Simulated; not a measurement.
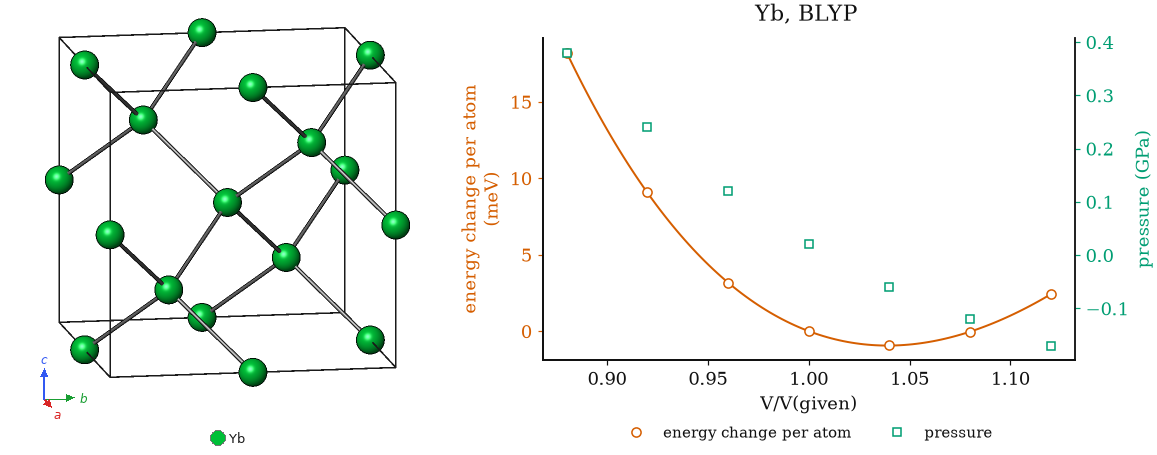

The plot gives the computed energy change per atom and pressure against V/V(given) for Yb, space group Fd-3m (No. 227). The conventional cell is drawn beside the plot.

Cell as given: a = 6.535 Å, b = 6.535 Å, c = 6.535 Å, α = 60.00°, β = 60.00°, γ = 60.00°; 2 atoms.

Method: plane-wave DFT, scalar-relativistic PAW made under PBE with cores redone for the functional, no dispersion; the given relaxed cell is scaled uniformly, energy at zero smearing counts from the unscaled cell, pressure at the given Fermi-Dirac smearing is positive in compression. Level: BLYP, no spin polarisation.

- wave cutoff: 420 eV
- smearing width: 0.1 eV
- k mesh: 7×7×7

V(given) is 98.68 Å³/atom; the printed pressures vanish at a volume slightly off the minimum of the energy fit, as a finite basis (Pulay stress) and smearing make them.

Q: Give the fitted equation-of-state parameters.

A: A third-order Birch–Murnaghan fit gives V0 = 102.54 Å³/atom, B0 = 1.95 GPa and B′ = 3.8.

Q: How does the pressure vary with V/V(given)?

A: It falls from 0.38 GPa at V/V(given) 0.88 to −0.17 GPa at 1.12, and changes sign near 1.01.

Timing: 7 timed runs behind this (BLYP equation of state; inputs of 2 atoms) needed 2.6 to 4 s of wall time each (median 3 s), on 2 threads (processor not recorded). The program was a development build.
